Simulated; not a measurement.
System: BaSrTi₂O₆.

Calculation: relaxed lattice of one prototype by several density functionals, zero stress, symmetry kept, spin-unpolarised plane waves.

- prototype: tetragonal perovskite A host
- atoms in cell: 10
- periodic directions: 3

Describe the result: the volume per atom by functional. The cases: PBEsol; r2SCAN; PBE.

PBEsol gives 12.214 Å³, r2SCAN 12.444 Å³ and PBE 12.806 Å³.

| functional | volume per atom (Å³) | lattice constant a (Å) | lattice constant c (Å) |
| --- | --- | --- | --- |
| PBEsol | 12.214 | 3.923 | 3.970 |
| r2SCAN | 12.444 | 3.940 | 4.010 |
| PBE | 12.806 | 3.955 | 4.094 |

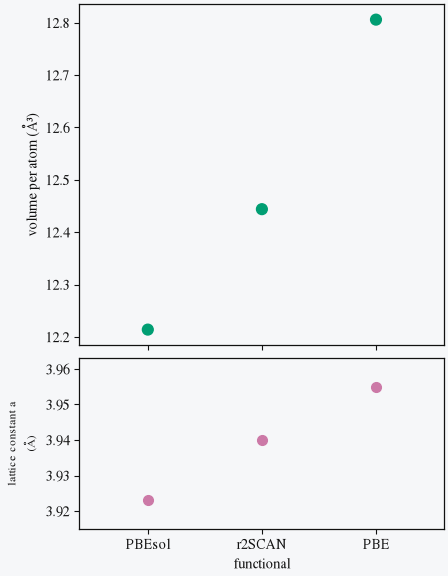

Timing: 3 timed runs behind this (inputs of 10 atoms) took 2 to 4.2 min of wall time each, on 2 threads of AMD EPYC 7R13 (Zen 3). The machines were shared, so the times are rough. The program was a development build.
